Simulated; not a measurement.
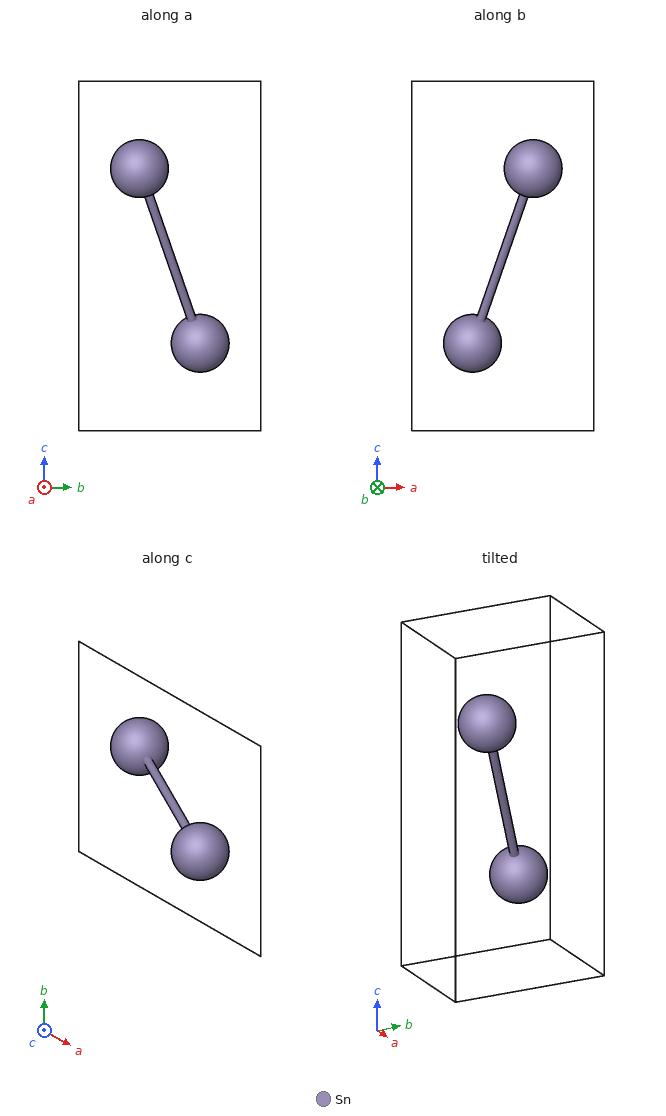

Ball-and-stick representation of a periodic structure, projected along the a axis, along the b axis, along the c axis and slightly off an axis. The wireframe shows the conventional unit cell.

Lattice parameters: a = 3.507 Å, b = 3.507 Å, c = 5.831 Å, α = 90.00°, β = 90.00°, γ = 120.00°. Put a along x and b in the xy plane.

Give the structure in the form of a POSCAR file.

```
Sn
1.0
     3.507    0.000    0.000
    -1.754    3.037    0.000
     0.000    0.000    5.831
Sn
2
Direct
  0.3333 0.6667 0.2500
  0.6667 0.3333 0.7500
```

Its origin is a structure type filled with this element by a generator (whether the element takes this form wasn't checked). Earlier steps of the study may have refined or changed the cell and positions. An electronic-structure calculation with the program was run on it.

Cost: the PBE equation of state behind this (2 atoms in its input) took 8.6 s of wall time on one thread of Intel Xeon Platinum 8259CL (Skylake/Cascade Lake). The host was shared, so the time is rough. The program was a development build.
